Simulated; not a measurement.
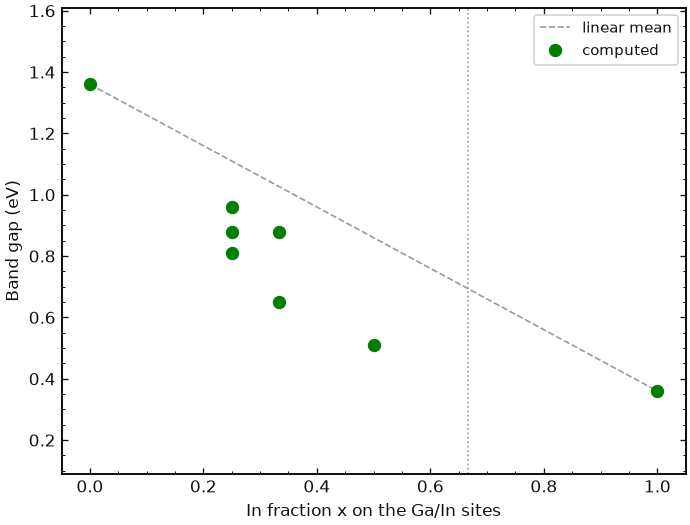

Band gap against composition for ordered alloys between GaAs (x = 0) and InAs (x = 1) on the zincblende lattice, each cell relaxed with r2SCAN. Gaps are the smallest over the k points computed, and direct or indirect in the zone of each ordered cell. Method: HSE06, built-in PAW set, no spin polarisation, no spin-orbit coupling.

| cell | x | atoms | space group | volume (Å³/atom) | gap (eV) | kind |
| --- | --- | --- | --- | --- | --- | --- |
| GaAs | 0.00 | 2 | F-43m | 22.74 | 1.36 | direct |
| InGa$_{3}$As$_{4}$ | 0.25 | 8 | Pmm2 | 24.10 | 0.96 | direct |
| InGa$_{3}$As$_{4}$ | 0.25 | 8 | Cm | 24.12 | 0.88 | direct |
| InGa$_{3}$As$_{4}$ | 0.25 | 8 | Amm2 | 24.16 | 0.81 | direct |
| InGa$_{2}$As$_{3}$ | 0.33 | 6 | Imm2 | 24.54 | 0.88 | direct |
| InGa$_{2}$As$_{3}$ | 0.33 | 6 | P3m1 | 24.63 | 0.65 | direct |
| InGaAs$_{2}$ | 0.50 | 8 | R3m | 25.62 | 0.51 | direct |
| InAs | 1.00 | 2 | F-43m | 28.50 | 0.36 | direct |

**Estimate the gap of In$_{2}$GaAs$_{3}$ (x = 0.67, 6 atoms, space group P3m1).**

The linear mean of the end compounds is 0.69 eV; the mean bowing of the other cells, 1.2 eV, turns it into 0.42 eV. The run gives 0.34 eV (direct), 0.35 eV under the mean: a bowing parameter b = (mean − gap)/[x(1 − x)] of 1.6 eV.

The end compounds differ by 7.8 % in lattice parameter (cube root of the volume). Small ordered cells aren't random alloys; their gaps depend on the ordering. The PAW data sets were made with another functional. Spin-orbit coupling is left out, which matters for In and As. InGa$_{3}$As$_{4}$, InGa$_{2}$As$_{3}$, InGaAs$_{2}$ and In$_{2}$GaAs$_{3}$: the cell was built by a generator and needn't be a form met in nature. GaAs, InGa$_{3}$As$_{4}$, InGa$_{2}$As$_{3}$ and In$_{2}$GaAs$_{3}$: the k mesh is thin for exact exchange. InGa$_{3}$As$_{4}$, InGa$_{2}$As$_{3}$ and InGaAs$_{2}$: the k mesh is coarse, so the values aren't converged, least of all with exact exchange.

Time and hardware: 9 timed runs behind this (HSE06 single point; inputs of 2 to 8 atoms) took 1.8 to 11 min of wall time each (median 3.7 min), on 2 to 4 threads of various AMD EPYC, Arm Neoverse and Intel Xeon processors (where recorded), plus one NVIDIA H100 GPU for one of the runs. Launch command of the longest: `dft run input.yaml --threads 4 --pin off --max-ram 6451MiB --backend cpu --events-out ev --progress --plain --runs-dir out`. Some hosts were shared, so the times are rough. The program was a development build.
